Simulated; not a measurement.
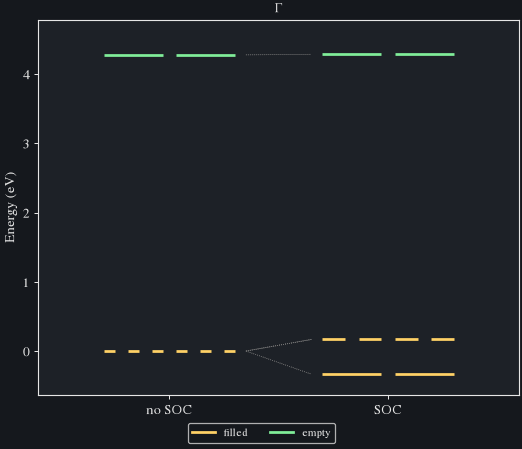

Levels at Γ, each bar one state with spin counted. Zero is the valence top without spin-orbit coupling, and the two sets are aligned on the mean of the six top valence states at Γ.

System: rocksalt CsBr, space group Fm-3m (No. 225), 2 atoms in the primitive cell, in a cell relaxed beforehand; cubic a = 7.384 Å. Run without spin-orbit coupling: PBE, all-electron LAPW, 10×10×10 k mesh, Fermi-Dirac smearing of 0.03 eV. Run with it: PBE, all-electron LAPW, 10×10×10 k mesh, Fermi-Dirac smearing of 0.03 eV. Neither carries moments.

Q: How does spin-orbit coupling split the valence top at Γ?

A: The threefold valence top at Γ (six states with spin) splits into a fourfold level on top and a twofold one 0.50 eV below it, the split-off level.

Q: What happens to the direct gaps?

A: The vertical gap goes from 4.28 to 4.12 eV at Γ. A third of the splitting is 0.17 eV, which accounts for the change at Γ: the fourfold level rises by about that much.

Q: And the smallest gap over all k points computed?

A: It narrows from 4.28 eV (valence top at Γ, conduction bottom at Γ) to 4.12 eV.

LDA, GGA and most meta-GGA functionals understate gaps. The usual form of CsBr is CsCl-type.

Time and hardware: of two timed runs behind this (inputs of 2 atoms), the shorter took 15 s of wall time and the longer 2.2 min, on one thread (processor not recorded). Launch command of the longer: `dft run input.yaml --threads 1 --pin off --max-ram 2048MiB --backend cpu --events-out ev --progress --plain --runs-dir out`. The program was a development build.
